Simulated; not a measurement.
## Ge: a failed or faulty run and its cure

System: Ge (1 atom in the cell).
Method of run A: DFT, PBE, plane waves, PAW.

The structure was built on a prototype by a generator; it need not be a known phase. Text and figures count atoms from 1; the logs count them from 0 in places.

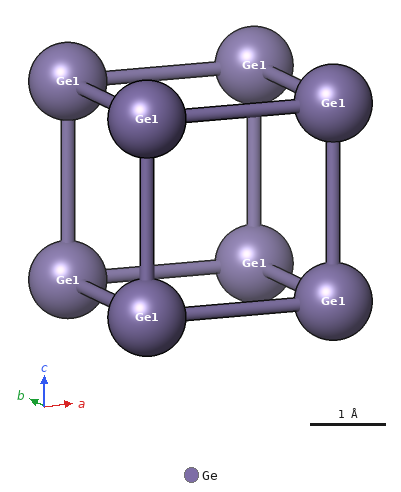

**Figure 1.** The structure as given in the input (ball-and-stick view of the cell of the calculation, seen slightly off an axis; atoms are numbered from 1 in the order of the input). An atom can appear more than once, as a periodic image. Near neighbours in the periodic cell (some may lie outside the picture): Ge has 6 Ge at 2.71 Å.

**The input, run A**
```yaml
crystal:
  lattice:
    - [2.71047, 0.0, 0.0]
    - [0.0, 2.71047, 0.0]
    - [0.0, 0.0, 2.71047]
  atoms:
    - { symbol: Ge, position: [0.0, 0.0, 0.0] }
hamiltonian:
  xc: pbe
  pseudopotentials: { kind: paw }
kpoints:
  mp_grid: { grid: [10, 10, 10] }
scf:
  occupations: { method: fermi_dirac, width: 0.3 }
  n_extra_bands: 0
  max_iter: 75
output:
  forces: true
  stress: true
  eigenvalues: true
relax:
  f_tol: 0.01
  max_steps: 40
  cell: { stress_tol: 0.05 }
```

Launched with:
```bash
dft run input.yaml --threads 2 --pin off --max-ram 5632MiB --backend cpu --events-out ev --progress --plain --runs-dir out
```

Hardware: 2 threads of Arm Neoverse V2, 24 GiB of memory available, shared host.

**Output (run A)**
```
Error: inconsistent input (scf.n_extra_bands, scf.occupations.method): n_bands = 7 leaves no empty band above the 7 bands per channel that the deck's 14 electrons occupy, and the occupations search for the Fermi level (a smearing at a finite width, or tetrahedra): a level found among occupied bands alone can fill a metal as an insulator; raise scf.n_extra_bands until at least 8 bands are solved (omitted, it auto-derives to 12) (see scf.n_extra_bands in the input reference)
```

What went wrong, and how is the input to be mended?

Answer. A setting was made wrong on purpose: too few bands (`scf.n_extra_bands` and `scf.occupations`). Smearing needs empty bands above the Fermi level. The program refused the input: “inconsistent input (scf.n_extra_bands, scf.occupations.method): n_bands = 7 leaves no empty band above the 7 bands per channel that the deck's 14 electrons occupy, and the occupations search for the Fermi level (a smearing at a finite width, or tetrahedra): a level found among occupied bands alone can fill a metal as an insulator …”

A run of the same system that converges differs from this input as follows (lines with − go, lines with + come):
```diff
-  occupations: { method: fermi_dirac, width: 0.3 }
-  n_extra_bands: 0
-  max_iter: 75
+  occupations: { method: fermi_dirac, width: 0.05 }
```

**Output, shortened to warnings, some set-up lines, iterations and results (run B)**
```
Basis set: ecut = 420 eV, 389 PW (Γ), exchange–correlation on 40×40×40 points (8 copies of the dense FFT grid, shifted against one another)
Symmetry: 48 space group operations
k-points: 56 of 1000
Initial density: superposition of atomic densities (neutral atoms: chi_scale 0, normalization atom), corrected by the library's trained network
[...]
SCF iter   1: F=—  HF=-4294.770163 eV  |F-HF|=—  |Δ(HF+E_count)|=         —  Δρ=8.81e-4  dr2=1.08e-4  ethr=1.77e-3  ⟨swp⟩=5.7  Hψ=3651  notcnv=0
SCF iter   2: F=—  HF=-4294.770041 eV  |F-HF|=—  |Δ(HF+E_count)|=   1.22e-4  Δρ=5.03e-4  dr2=3.28e-5  ethr=7.68e-7  ⟨swp⟩=2.0  Hψ=1415  notcnv=0
SCF iter   3: F=—  HF=-4294.770064 eV  |F-HF|=—  |Δ(HF+E_count)|=   2.32e-5  Δρ=1.79e-4  dr2=3.92e-6  ethr=2.35e-7  ⟨swp⟩=2.0  Hψ=1000  notcnv=0
SCF iter   4: F=—  HF=-4294.770069 eV  |F-HF|=—  |Δ(HF+E_count)|=   4.23e-6  Δρ=4.44e-5  dr2=2.90e-7  ethr=2.80e-8  ⟨swp⟩=3.0  Hψ=1008  notcnv=0
SCF iter   5: F=-4294.770068 eV  HF=-4294.770068 eV  |F-HF|=1.12e-8  |Δ(HF+E_count)|=   3.93e-7  Δρ=6.17e-6  dr2=3.61e-9  ethr=2.07e-9  ⟨swp⟩=2.0  Hψ=1000  notcnv=0
[... 14 lines ...]
SCF iter   2: F=—  HF=-4294.770283 eV  |F-HF|=—  |Δ(HF+E_count)|=   2.37e-6  Δρ=4.80e-6  dr2=1.76e-9  ethr=2.92e-11  ⟨swp⟩=2.0  Hψ=1008  notcnv=0
SCF iter   3: F=—  HF=-4294.770283 eV  |F-HF|=—  |Δ(HF+E_count)|=   2.03e-9  Δρ=6.26e-7  dr2=5.07e-11  ethr=1.25e-11  ⟨swp⟩=2.8  Hψ=941  notcnv=0
SCF iter   4: F=-4294.770283 eV  HF=-4294.770283 eV  |F-HF|=9.09e-13  |Δ(HF+E_count)|=  6.18e-11  Δρ=1.75e-7  dr2=1.96e-12  ethr=1.00e-12  ⟨swp⟩=5.0  Hψ=2314  notcnv=0
SCF 4 converged in 4 iterations: F = -4294.770283 eV  dr2 = 1.96e-12
relax step   4: F+E_penalty+E_count = -4294.77028260 eV  Δ(F+E_penalty+E_count) = +2.700e-5 eV  max|allowed force component| = 0.000e0 eV/Å  Δτ_max = 0.0000 Å  P = +0.000 GPa …
basis re-selected at this cell: Δ(F+E_penalty+E_count) = +2.700e-5 eV, ΔP = +0.001 GPa vs the last step (what re-selecting the basis moved, of the pressure what is left beyond the Pulay correction that the steps carried, after the strain that the cell walked since its last selection, with what the …
SCF converged after 4 iterations
Free energy (F): -4294.770283 eV
Harris-Foulkes:  -4294.770283 eV  (|F-HF|=9.09e-13)
Internal energy: -4294.767361 eV  (E = F + TS)
E sigma→0 (E₀):  -4294.768822 eV
Entropy (-TS):   -0.002922 eV (-2.922 meV/atom)
Fermi energy:    10.110498 eV
--- Per-component energies (eV) ---
  E_band       = -124.400144
  E_kinetic    = 110.480424
  E_local      = -2217.699087  (includes V_loc(G=0)·N_el)
  E_nonlocal   = 416.503258
  E_hartree    = 969.938830
  E_xc         = -75.457293
  E_vxc        = -64.412719  (∫ρ·V_xc dr)
  E_paw        = -2017.824991  (= ΣΔE_a)
  E_vpaw       = -309.150020  (= ΣTr[D̂ρ^β])
  E_aug_tail   = 0.000336  (compensation charges beyond the density's cutoff)
  E_ewald      = -1480.708838
  E_smearing   = -0.002922  (= −TS)
  E_closure    = -0.000000  (closes the sum)
  Σ components = -4294.770283   (vs F -4294.770283, Δ=0.00e0)
--- Forces (eV/Å), atoms counted from 1 ---
  atom   1  Ge     0.00000000     0.00000000    -0.00000000
  max |Σ_I F_I| component: 1.28e-32 eV/Å
--- Stress (GPa, compression-positive) ---
        0.000184       0.000000       0.000000
       -0.000000       0.000184       0.000000
        0.000000       0.000000       0.000184
  P = ⅓ Tr σ = 0.0002 GPa (0.002 kbar)
--- Relaxed structure (3 steps of the walk, 3 accepted, 1 SCFs on fresh bases) ---
  F+E_penalty+E_count = -4294.77028260 eV   max|allowed force component| = 0.000e0 eV/Å   (the final SCF, on the basis selected at the relaxed cell)
  cell:  # Å, volume = 19.7715 Å³
    - [2.7040397971242793, -2.1506217712324133e-33, 0.0]
    - [-2.1506217712324133e-33, 2.7040397971242793, 5.135813185032629e-34]
    - [0.0, 5.135813185032629e-34, 2.7040397971242793]
  atoms:
    - { symbol: Ge, position: [0.0, 0.0, 0.0] }
```

**The two runs side by side**

| quantity | run A | run B |
| --- | --- | --- |
| outcome | refused | converged |
| free energy per atom (eV) | – | −4294.7703 |
| gap on the mesh (eV) | – | 0.00 |
| pressure (GPa) | – | 0.00 |
| volume per atom (Å³) | – | 19.77 |
| largest force (eV/Å) | – | 0.000 |
| SCF iterations | – | 16 |
| irreducible k-points | – | 56 |
